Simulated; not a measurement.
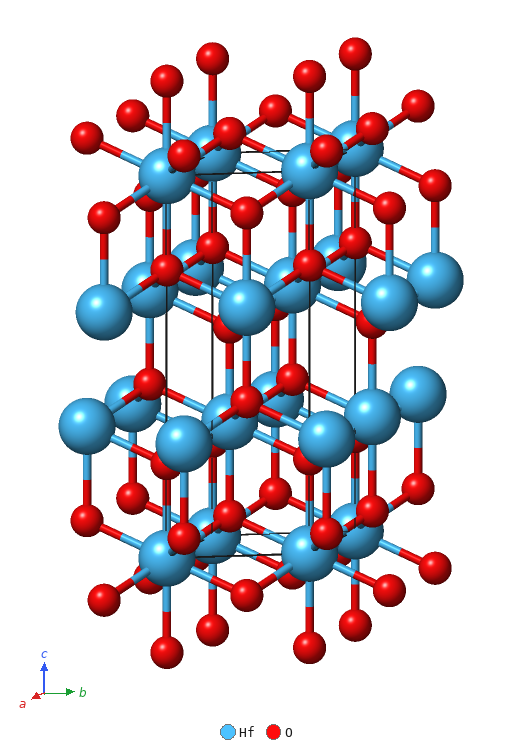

Ball-and-stick representation of a periodic structure, projected slightly off an axis. Atoms at the boundary of the conventional unit cell (the box) are drawn once for each face, edge or corner they touch. Atoms of adjacent cells appear where they bond to atoms in the box.

HfO₂, space group R-3m (No. 166), a = 3.449 Å, b = 3.449 Å, c = 9.175 Å, α = 90.00°, β = 90.00°, γ = 120.00°. It derives from a structure type filled with these elements by a generator (whether the compound takes this form wasn't checked). The cell was then strained or its atoms displaced on purpose. It was the input of a calculation with the program.

This one geometry was computed with an electronic-structure code (DFT, plane waves, PAW) at three levels of theory: r2SCAN, HSE06 and PBE. It was relaxed with r2SCAN and then strained.

Q: Which level gives the highest pressure at this volume, and what does that say about its equilibrium volume?

A: Highest: PBE (14.5 GPa), which points to the largest equilibrium volume. Lowest, with the smallest volume: r2SCAN (8.6 GPa) and HSE06 (8.2 GPa). Levels within 0.5 GPa of each other can't be told apart.

Q: How does the band gap change with the level of theory?

A: PBE: a gap of 3.90 eV, direct; r2SCAN: a gap of 4.41 eV, direct; HSE06: a gap of 5.52 eV, direct.

Q: Collect the results in a table.

A:
| level | cutoff (eV) | k-mesh of the run's cell | gap (eV) | pressure (GPa) |
| --- | --- | --- | --- | --- |
| r2SCAN | 500 | 8×8×8 | 4.41 | 8.6 |
| HSE06 | 420 | 6×6×6 | 5.52 | 8.2 |
| PBE | 420 | 8×8×8 | 3.90 | 14.5 |

Gaps are taken on the k-mesh, the band path or extra points of each run.

Wall times with 3 atoms in the input: PBE single point, 1.1 s; r2SCAN single point, 2.5 s; HSE06 single point, 33 s. They ran on 4 threads (processor not recorded). This isn't a like-for-like benchmark. The program was a development build.
